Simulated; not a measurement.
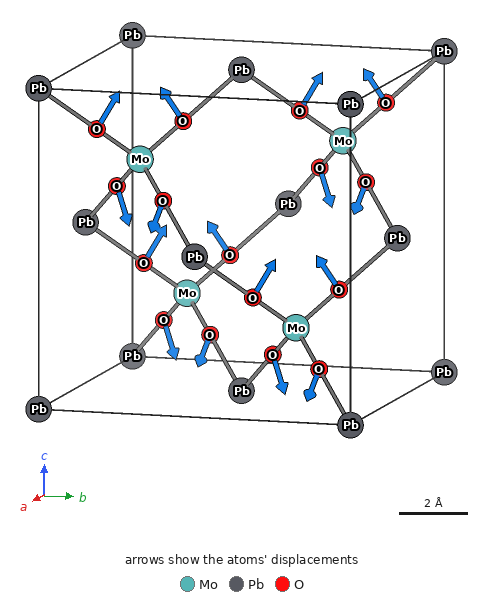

Phonons of solid MoPbO₄ (a generated structure), space group F-43m (No. 216), at the zone centre. The optical levels lie at 6 (×3), 126 (×3), 280 (×2), 282 (×3), 761 (×3), 913 cm⁻¹. One mode is drawn. The blue arrows give the relative displacements of the atoms. Style: ball-and-stick. Shown: the conventional cell (4 times the calculation's cell), slightly off an axis. Lengths and directions refer to the drawn axes.

The calculation used DFT PBE, scalar-relativistic, plane waves, PAW. (plane-wave cutoff 420 eV; k-point mesh 4 × 4 × 4; occupations fixed; no spin polarisation)

Frequencies are those without the non-analytic (LO–TO) term.

### To which level does it belong?

The level at 280 cm⁻¹. This is the E mode (doubly degenerate; one member of the set is drawn), optical level 3 of 6, counted from below, Raman-active by symmetry. The Mo and Pb atoms stay at rest; atoms of one kind move against one another, with no net shift of their sublattice; the Mo–O, O–Pb bond lengths don't change to first order, so for these it is a bending, tilting or sliding motion.

Run time: the PBE phonon run behind this took 2.1 min on one thread of AMD EPYC 7R43 (Zen 3), with a peak memory of 1.1 GiB. Launch command: `dft run input.yaml --threads 1 --pin off --max-ram 2560MiB --backend cpu --events-out ev --progress --plain --runs-dir out`. The host was shared, and the program was a development build.
